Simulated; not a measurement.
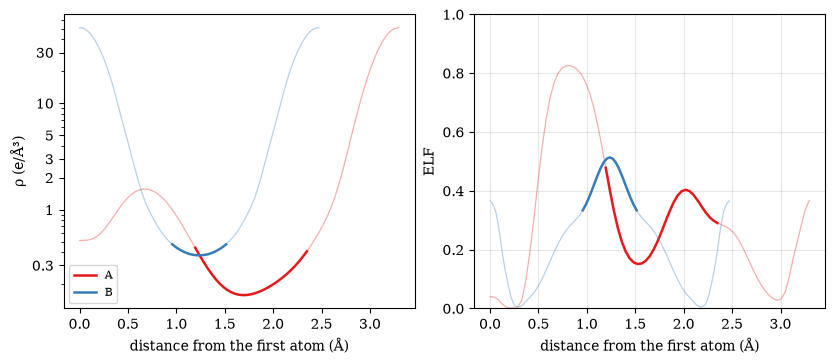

ThGa$_{2}$. Valence electron density and ELF along straight lines between neighbouring atoms. Thin, pale parts lie inside the atomic spheres.

Space group P6/mmm; started from the AlB2 prototype; changed on purpose from its base cell (volume × 1.040); computed pressure about −4 GPa in this cell.

All numbers below come from DFT r2SCAN, scalar-relativistic, plane waves, PAW.

Core electrons are frozen (PAW), and the valence fields are smoothed inside the atomic spheres.

Input file:

```
crystal:
  lattice:
    - [4.2856290114, 0.0, 0.0]
    - [-2.1428145057, 3.7114635951, 0.0]
    - [0.0, 0.0, 4.3520385478]
  atoms:
    - { symbol: Th, position: [0.0, 0.0, 0.0] }
    - { symbol: Ga, position: [0.3333333333, 0.6666666667, 0.5] }
    - { symbol: Ga, position: [0.6666666667, 0.3333333333, 0.5] }
basis:
  ecutwfc: 500
  ecutrho_ratio: 4
kpoints:
  mp_grid: { grid: [10, 10, 8] }
hamiltonian:
  xc: r2scan
scf:
  occupations: { method: gaussian, width: 0.05 }
output:
  forces: true
  stress: true
  eigenvalues: true
  write_density: true
  write_potential: true
  elf: true
  volumetric_format: npy
relax:
  f_tol: 0.01
  max_steps: 40
  cell: { stress_tol: 0.1, fix: [volume] }
```

Run with:

```sh
dft run input.yaml --threads 4 --pin off --max-ram 8192MiB --backend cpu --events-out ev --progress --plain --runs-dir out
```

Below, planes, directions and counts refer to the conventional cell (a = 4.28 Å, b = 4.28 Å, c = 4.36 Å, α = 90.00°, β = 90.00°, γ = 120.00°).

The fields are those of the run's last geometry, not of the input's.

Which curve belongs to which contact (Ga–Ga and Th–Ga)? The first atom named is at distance zero.

Answer. Curve A: Th–Ga (3.30 Å): ρ is about 0.16 e/Å³ halfway; the ELF is about 0.20 at the midpoint; no shared electron pair shows on this line. Curve B: Ga–Ga (2.47 Å): the density is about 0.37 e/Å³ at the midpoint; the ELF reaches about 0.50 near the midpoint.

The r2SCAN fixed-volume relaxation behind this (3 atoms in its input) needed 6.6 s on 4 threads of AMD EPYC 9R45 (Zen 5), with a peak memory of 0.69 GiB. The host was shared, and the program was a development build.
